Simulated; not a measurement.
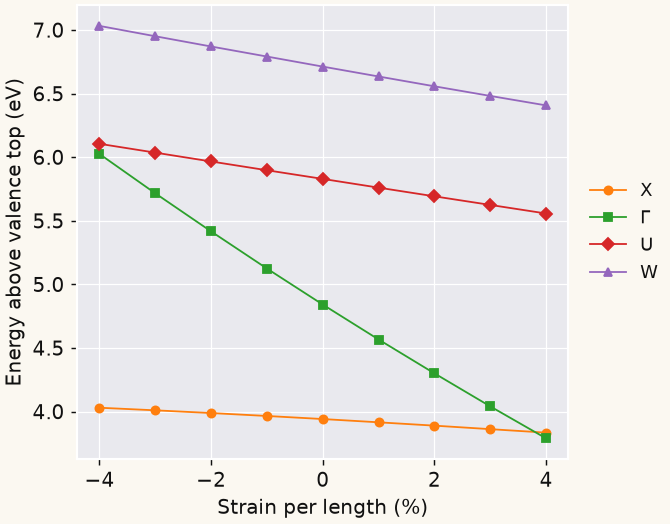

Lowest conduction level at each named k point, counted from the valence-band top at Γ. The names follow the standardised cell of this lattice; in reduced coordinates of the cell that was run, X is (−0.5, −0.5, 0), U is (−0.375, −0.375, 0.25) and W is (−0.5, −0.25, 0.25).

System: zincblende AlN, space group F-43m, 2 atoms in the primitive cell, relaxed with r2SCAN; unstrained, cubic a = 4.370 Å. All lengths are scaled by the strain listed; symmetry fixes the atoms. Points keep the names and reduced coordinates of the unstrained primitive cell. r2SCAN, built-in PAW set, no spin polarisation, no spin-orbit coupling, 10×10×10 k mesh, 500 eV cutoff.

> How does each level move from −4 % to +4 %?

X falls by 0.20 eV, Γ falls by 2.24 eV, U falls by 0.55 eV and W falls by 0.62 eV.

> How fast do the levels move with strain?

Straight lines through the points have slopes of −25 at X, −279 at Γ, −69 at U and −78 at W (meV for each 1 % of strain). The points bend away from straight lines by up to 0.04 eV, so these are means over the range.

The values:
| strain | X (eV) | Γ (eV) | U (eV) | W (eV) |
| --- | --- | --- | --- | --- |
| −4 % | 4.03 | 6.03 | 6.11 | 7.03 |
| −3 % | 4.01 | 5.72 | 6.04 | 6.95 |
| −2 % | 3.99 | 5.42 | 5.97 | 6.87 |
| −1 % | 3.97 | 5.12 | 5.90 | 6.79 |
| 0 % | 3.94 | 4.84 | 5.83 | 6.71 |
| +1 % | 3.92 | 4.57 | 5.76 | 6.63 |
| +2 % | 3.89 | 4.30 | 5.69 | 6.56 |
| +3 % | 3.86 | 4.04 | 5.63 | 6.48 |
| +4 % | 3.83 | 3.79 | 5.56 | 6.41 |

The PAW data sets were made with another functional. LDA, GGA and most meta-GGA functionals understate gaps. The usual form of AlN is wurtzite.

Timing: 9 timed runs behind this (r2SCAN single point; inputs of 2 atoms) needed 1 to 1.6 s of wall time each (median 1.1 s), on 2 threads of AMD EPYC 7R13 (Zen 3), where recorded. Launch command of the longest: `dft run input.yaml --threads 2 --pin off --max-ram 2211MiB --backend cpu --events-out ev --progress --plain --runs-dir out`. Some hosts were shared with other jobs. The program was a development build.
